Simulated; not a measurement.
B: space group P4_2/m (No. 84), a = 3.240 Å, b = 3.240 Å, c = 3.939 Å, α = 90.00°, β = 90.00°, γ = 90.00°. Source: the end point of a relaxation with the program, DFT PBE, scalar-relativistic, plane waves, PAW; the starting structure was generated, so it need not be a known form of this composition. Forms under 0.4 % of the area are left out.

Q: Which faces does the BFDH rule predict for this crystal?

A: The forms computed, by share of the surface:

```tsv
form	faces	d (Å)	share of area (%)
{100}	4	3.240	52.1
{101}	8	2.502	44.6
{002}	2	1.970	3.3
```

Widths along a, b and c stand as 1.00 : 1.00 : 1.65.

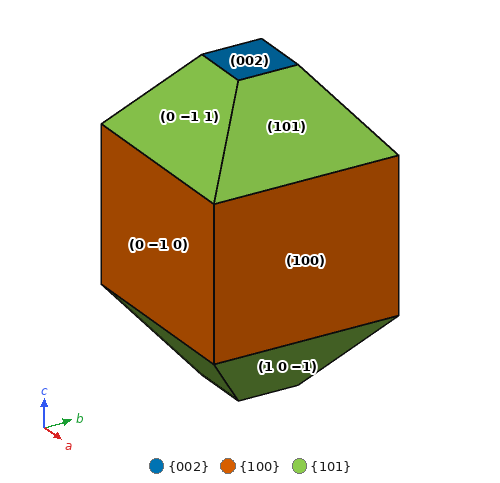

The computed shape, faces indexed. The rule is geometric and ignores bonding and growth conditions.

The PBE cell relaxation behind this (6 atoms in its input) took 1.7 min of wall time on one thread of Intel Xeon at 2.5 GHz (Skylake/Cascade Lake), with a peak memory of 0.44 GiB. The host was shared, so the time is rough. The program was a development build.
